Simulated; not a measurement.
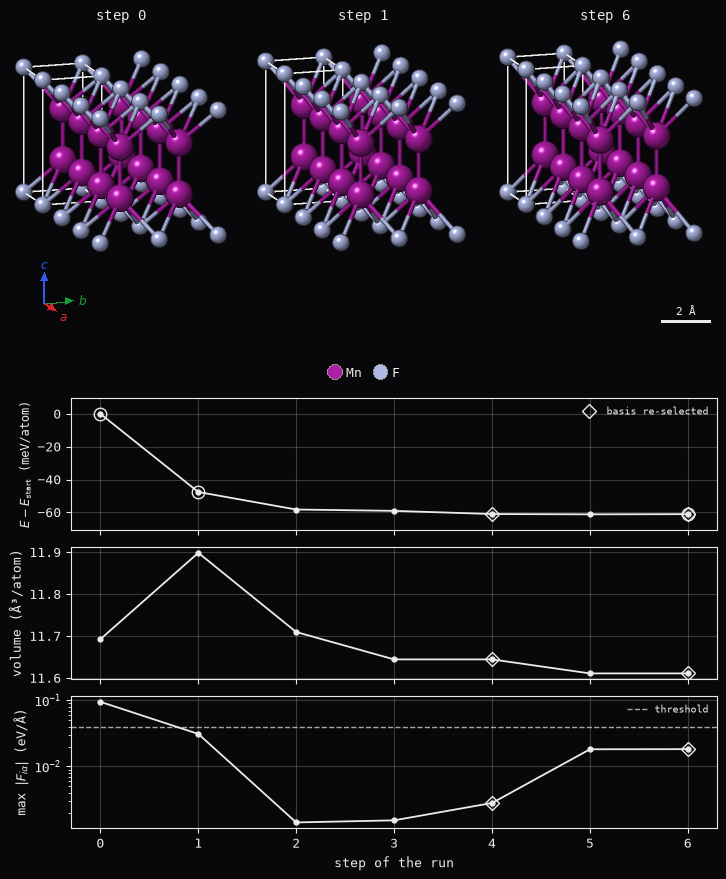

Frames of a relaxation of crystalline Mn2F (a generated structure, set up in P4/mmm) (coarse preliminary run), marked on the history of the run. Style: ball-and-stick. Shown: the cell of the calculation, repeated 4 × 2 × 1 with one cell outlined, slightly off an axis.

The calculation used DFT PBE, scalar-relativistic, plane waves, PAW. (plane-wave cutoff 420 eV; k-point mesh 6 × 6 × 4; occupations gaussian; smearing width 0.1 eV; collinear spin; cell and atoms relaxed; force threshold 0.04 eV/Å; at most 70 steps)

Question: What happens along the run?

Answer: The largest moves relative to the cell, 0.075 Å, are those of Mn atoms. F stays in place. The drawn cell changes as follows: a = b 2.571 → 2.465 Å (−4.1 %), c 5.305 → 5.732 Å (+8.1 %); the volume changes by −0.7 %. Among the contacts that change: Mn–Mn 2.571 → 2.465 Å, F–Mn 2.399 → 2.482 Å, Mn–Mn 2.175 → 2.200 Å. The space group stays P4/mmm (No. 123). After 4 accepted moves (6 points after the start) the energy has fallen by 61.1 meV per atom. Largest force component: 0.095 eV/Å at the start, 0.018 eV/Å at the end. Pressure: 5.21 GPa at the start and 0.10 GPa at the end. The SCF was repeated twice at an unchanged geometry on a basis and grid sized afresh for the cell, which shifted the energy by 1.9 meV per atom at most. Energy changes below include the shifts from bases selected anew. From step 0 to 1: Mn atoms move most (0.04 Å), volume +1.8 %, energy −47.6 meV per atom. From step 1 to 6: Mn atoms move most (0.03 Å), volume −2.4 %, energy −13.5 meV per atom.

```csv
step,"E − E(0), meV/atom","largest force component, eV/Å","pressure, GPa","volume, Å³/atom",note
0,0.00,0.0954,5.21,11.693,
1,-47.61,0.0311,0.41,11.899,
2,-58.27,0.0014,-1.26,11.710,
3,-59.09,0.0015,-0.32,11.644,
4,-61.03,0.0028,-0.07,11.644,"same geometry, new basis"
5,-61.20,0.0182,0.12,11.611,
6,-61.09,0.0183,0.10,11.611,"same geometry, new basis"
```

Limits of the set-up: the k-point mesh may be coarse for a cell with partly filled bands.

The PBE cell relaxation behind this (3 atoms in its input) needed 31 s on one thread of Arm Neoverse V1, with a peak memory of 0.32 GiB. Launch command: `dft run input.yaml --threads 1 --pin off --max-ram 2048MiB --backend cpu --events-out ev --progress --plain --runs-dir out`. The host was shared with other jobs. The program was a development build.
